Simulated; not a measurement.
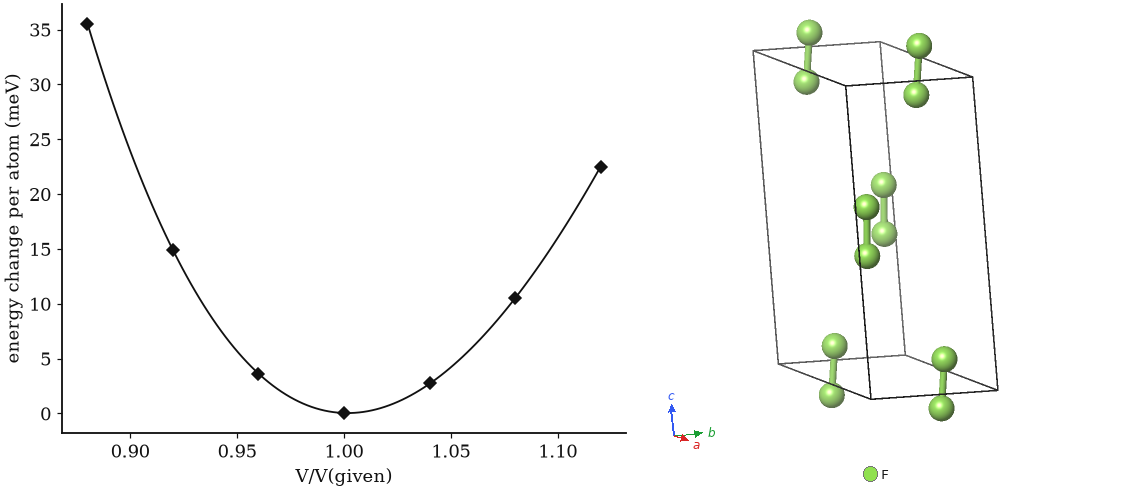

The plot gives the computed energy change per atom against V/V(given) for F, space group C2/c (No. 15). The conventional cell is drawn beside the plot.

The given structure:
```yaml
crystal:
  lattice:
    - [3.32091, -1.95381, 0.00806]
    - [3.32091, 1.95381, 0.00806]
    - [-1.83247, 0.00000, 8.70564]
  atoms:
    - { symbol: F, position: [0.02128, 0.53541, 0.08141] }
    - { symbol: F, position: [0.46459, 0.97872, 0.41859] }
    - { symbol: F, position: [0.97872, 0.46459, 0.91859] }
    - { symbol: F, position: [0.53541, 0.02128, 0.58141] }
```

Computed with an electronic-structure code: plane-wave DFT, scalar-relativistic PAW made under PBE with cores redone for the functional, no dispersion; the given relaxed cell is scaled uniformly, energy at zero smearing counts from the unscaled cell, pressure at the given Fermi-Dirac smearing is positive in compression. Level: revPBE, no spin polarisation.

```
       setting    value
   wave cutoff   420 eV
smearing width  0.05 eV
        k mesh    8×8×3
```

V(given) is 28.26 Å³/atom.

From this curve and the settings, what does the calculation give for the pressure at the same points?

The pressure falls from 3.69 GPa at V/V(given) 0.88 to −1.96 GPa at 1.12, and changes sign near 1.00.

```json
{"V/V(given)": "0.88", "pressure (GPa)": "3.69"}
{"V/V(given)": "0.92", "pressure (GPa)": "2.22"}
{"V/V(given)": "0.96", "pressure (GPa)": "1.02"}
{"V/V(given)": "1.00", "pressure (GPa)": "0.04"}
{"V/V(given)": "1.04", "pressure (GPa)": "-0.77"}
{"V/V(given)": "1.08", "pressure (GPa)": "-1.42"}
{"V/V(given)": "1.12", "pressure (GPa)": "-1.96"}
```

Note: bonds stretch with the cell, so the curve is stiffer than the relaxed crystal; no dispersion: the cell expands far past the measured one.

Time and hardware: 7 timed runs behind this (revPBE equation of state; inputs of 4 atoms) needed 3 to 4.8 s of wall time each (median 3.6 s), on 2 threads of Intel Xeon Platinum 8175M (Skylake/Cascade Lake). Launch command: `dft run input.yaml --threads 2 --pin off --max-ram 5120MiB --backend cpu --events-out ev --progress --plain --runs-dir out`. The hosts were shared, and the program was a development build.
